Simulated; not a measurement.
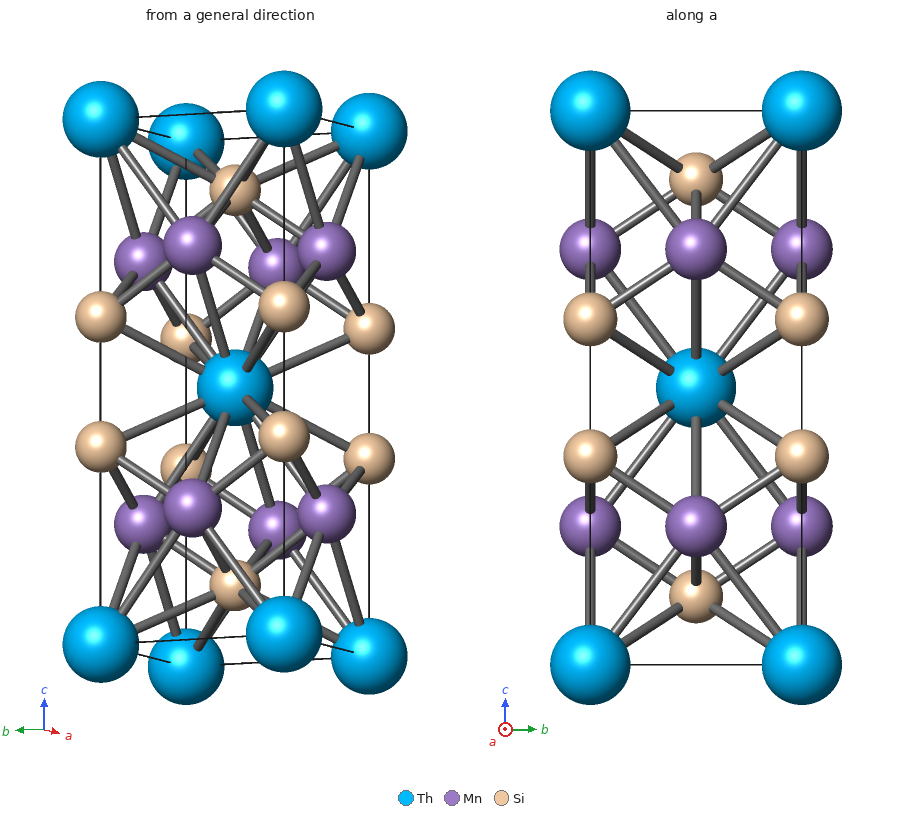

Ball-and-stick drawing of the structure, looking from a general direction and along the a axis. The frame is the conventional unit cell; atoms at its boundary are shown with their periodic copies.

Edges and angles: a = 3.98 Å, b = 3.98 Å, c = 10.43 Å, α = 90.00°, β = 90.00°, γ = 90.00°.

Connected in the drawing: Mn–Si up to 3.01 Å, Mn–Th up to 3.56 Å, Si–Th up to 3.90 Å (cut-off distances).

**What composition does the cell have?**

ThMn2Si2. The cell holds 2 Th, 4 Mn, 4 Si, counting shared atoms by their share.

**What kind of lattice is this?**

Body-centred tetragonal.

**Give the space group.**

I4/mmm (No. 139), with Th on 2a, Mn on 4d and Si on 4e.

**Name the structure type.**

ThCr₂Si₂ type.

The model was built from a structure type known for this compound. Earlier steps of the study may have refined or changed the cell and positions. A calculation with the program used it as input.

Run time: the PBE single point behind this (5 atoms in its input) needed 16 s of wall time on 4 threads of Arm Neoverse V2, with a peak memory of 0.72 GiB. The host was shared with other jobs. The program was a development build.
